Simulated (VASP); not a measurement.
**GaSb: a changed input and its effect**

System: GaSb (I-4m2, 2 atoms in the cell).
Method of run 1: DFT, PBE, plane waves, PAW (VASP 6.6.1).

The structure was built on a prototype by a generator. The geometry comes from this level: r2SCAN (a point of a series of strains). 

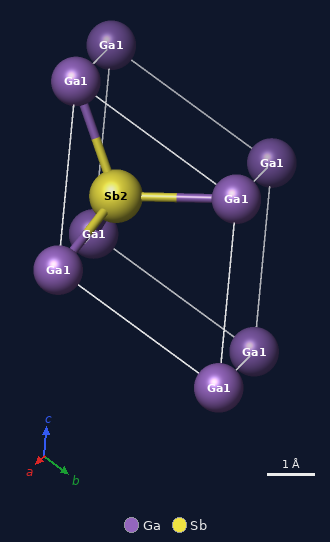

**Figure 1.** The structure (ball-and-stick view of the reduced cell, seen slightly off an axis; atoms are numbered from 1 in the order of the input).

**INCAR, run 1**
```
ENCUT = 520.000000
SIGMA = 0.020000
EDIFF = 1.00e-07
GGA = PE
PREC = Accurate
IBRION = -1
ISIF = 2
ISMEAR = -1
NBANDS = 16
NELM = 120
NSW = 0
LASPH = .TRUE.
LCHARG = .FALSE.
LWAVE = .FALSE.
LREAL = .FALSE.
```

**KPOINTS, run 1**
```
KPOINTS created by Atomic Simulation Environment
0
Gamma
8 8 8
0 0 0
```

**KPOINTS_OPT, run 1**
```
special points
6
Reciprocal
0.0000000000 0.0000000000 0.0000000000 1
-0.5000000000 -0.5000000000 0.0000000000 1
-0.3750000000 -0.3750000000 0.2500000000 1
-0.3750000000 0.0000000000 0.3750000000 1
0.0000000000 0.0000000000 0.5000000000 1
-0.5000000000 -0.2500000000 0.2500000000 1
```

**POSCAR, run 1**
```
Ga Sb
 1.0000000000000000
     0.0000000000000000    3.0508559941000000    3.0778970451999998
     3.0508559941000000    0.0000000000000000    3.0778970451999998
     3.0508559941000000    3.0508559941000000    0.0000000000000000
 Ga  Sb
   1   1
Cartesian
  0.0000000000000000  0.0000000000000000  0.0000000000000000
  1.5254279970499998  1.5254279970499998  1.5389485225999999
```

Launched with:
```bash
mpirun -np 1 vasp_std
```

Hardware: 1 CPU thread, shared host.

**OSZICAR and lines of OUTCAR (run 1)**
```
N       E                     dE             d eps       ncg     rms          rms(c)
DAV:   1     0.815056507803E+02    0.81506E+02   -0.85912E+03  1896   0.139E+03
DAV:   2    -0.104460007466E+01   -0.82550E+02   -0.79834E+02  2240   0.300E+02
DAV:   3    -0.729212459344E+01   -0.62475E+01   -0.62345E+01  2344   0.646E+01
DAV:   4    -0.739849657083E+01   -0.10637E+00   -0.10636E+00  2336   0.944E+00
DAV:   5    -0.740103120272E+01   -0.25346E-02   -0.25346E-02  2448   0.129E+00    0.318E+00
DAV:   6    -0.735771965932E+01    0.43312E-01   -0.62568E-02  2752   0.390E+00    0.191E+00
DAV:   7    -0.734470445769E+01    0.13015E-01   -0.38224E-02  2104   0.156E+00    0.348E-01
DAV:   8    -0.734568665306E+01   -0.98220E-03   -0.43324E-03  2512   0.748E-01    0.835E-02
DAV:   9    -0.734617356274E+01   -0.48691E-03   -0.67170E-04  2184   0.201E-01    0.330E-02
DAV:  10    -0.734620407427E+01   -0.30512E-04   -0.37663E-05  2520   0.387E-02    0.882E-03
DAV:  11    -0.734622446957E+01   -0.20395E-04   -0.27996E-05  2128   0.347E-02    0.661E-03
DAV:  12    -0.734622517520E+01   -0.70563E-06   -0.13624E-06  2568   0.854E-03    0.659E-04
DAV:  13    -0.734622507610E+01    0.99101E-07   -0.50502E-08  1712   0.221E-03
   1 F= -.73462251E+01 E0= -.73461474E+01  d E =-.155371E-03
       N       E                     dE             ncg
DAV:   1     0.146711038920E+04   -0.30500E+04      192
DAV:   2     0.975672975117E+03   -0.49144E+03      232
DAV:   3     0.939799382056E+03   -0.35874E+02      240
DAV:   4     0.939194764076E+03   -0.60462E+00      264
DAV:   5     0.939181114957E+03   -0.13649E-01      232
DAV:   6     0.939180327927E+03   -0.78703E-03      304
DAV:   7     0.939180325471E+03   -0.24557E-05      272
DAV:   8     0.939180325444E+03   -0.27303E-07      216
[... from OUTCAR:]
   NELECT =      18.0000    total number of electrons
 E-fermi :   4.8991
  free  energy   TOTEN  =        -7.3462250761 eV
  energy  without entropy=       -7.3460697048  energy(sigma->0) =       -7.34614739
```

The input of run 2 differs as follows (lines with − go, lines with + come):
```diff
-GGA = PE
+ALGO = Normal
+METAGGA = R2SCAN
-LCHARG = .FALSE.
+LCHARG = .TRUE.
+LELF = .TRUE.
```

How does run 2 compare with run 1?

The total energies belong to different methods, so their difference says nothing on which is more stable or more accurate. The gap on the mesh goes from 0.01 to 0.42 eV. The pressure goes from 2.37 to 0.42 GPa. The functional changes from PBE to R2SCAN. The SCF takes 16 iterations against 13.

**OSZICAR and lines of OUTCAR (run 2)**
```
N       E                     dE             d eps       ncg     rms          rms(c)
DAV:   1     0.518496255489E+02    0.51850E+02   -0.88568E+03  1896   0.143E+03
DAV:   2    -0.328035197477E+02   -0.84653E+02   -0.81875E+02  2240   0.309E+02
DAV:   3    -0.393174595216E+02   -0.65139E+01   -0.65009E+01  2328   0.671E+01
DAV:   4    -0.394270274937E+02   -0.10957E+00   -0.10956E+00  2280   0.975E+00
DAV:   5    -0.394295322531E+02   -0.25048E-02   -0.25047E-02  2440   0.132E+00    0.291E+00
DAV:   6    -0.375990321957E+02    0.18305E+01   -0.33171E-01  2128   0.854E+00    0.201E+00
DAV:   7    -0.375991139044E+02   -0.81709E-04   -0.74239E-02  2312   0.304E+00    0.545E-01
[...]
   1 F= -.37599622E+02 E0= -.37599622E+02  d E =-.647494E-07
       N       E                     dE             ncg
DAV:   1     0.142970952810E+04   -0.30874E+04      192
DAV:   2     0.920780517654E+03   -0.50893E+03      240
DAV:   3     0.883703974003E+03   -0.37077E+02      232
DAV:   4     0.883065195409E+03   -0.63878E+00      240
DAV:   5     0.883050110732E+03   -0.15085E-01      240
DAV:   6     0.883049120281E+03   -0.99045E-03      288
DAV:   7     0.883049114640E+03   -0.56406E-05      272
DAV:   8     0.883049114608E+03   -0.32398E-07      216
[... from OUTCAR:]
   NELECT =      18.0000    total number of electrons
 E-fermi :   4.9151
  free  energy   TOTEN  =       -37.5996222564 eV
  energy  without entropy=      -37.5996221916  energy(sigma->0) =      -37.59962222
```

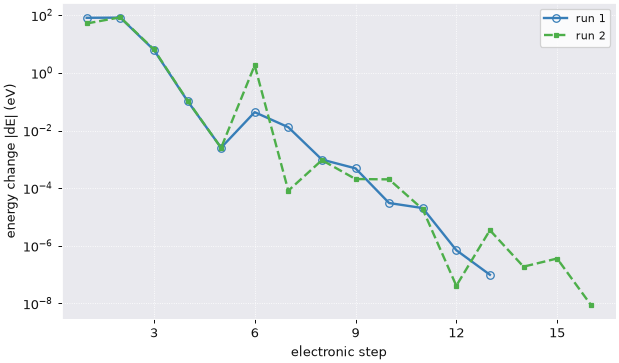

**Figure 2.** Convergence of the two runs: energy change |dE| against the electronic step. Run 1 takes 13 steps in all, and run 2 takes 16.

**The two runs side by side**

```tsv
quantity	run 1	run 2
outcome	converged	converged
free energy per atom (eV)	−3.6731	−18.7998
gap on the mesh (eV)	0.01	0.42
pressure (GPa)	2.37	0.42
largest force (eV/Å)	0.000	0.000
SCF iterations	13	16
irreducible k-points	59	59
```

Wall time of the runs with 2 atoms in the input: PBE single point, 15 s; r2SCAN single point, 63 s. They ran on one MPI rank of Intel Xeon 6975P-C. Each time covers all that its run computed. The machines were shared with other jobs, which can slow a run.
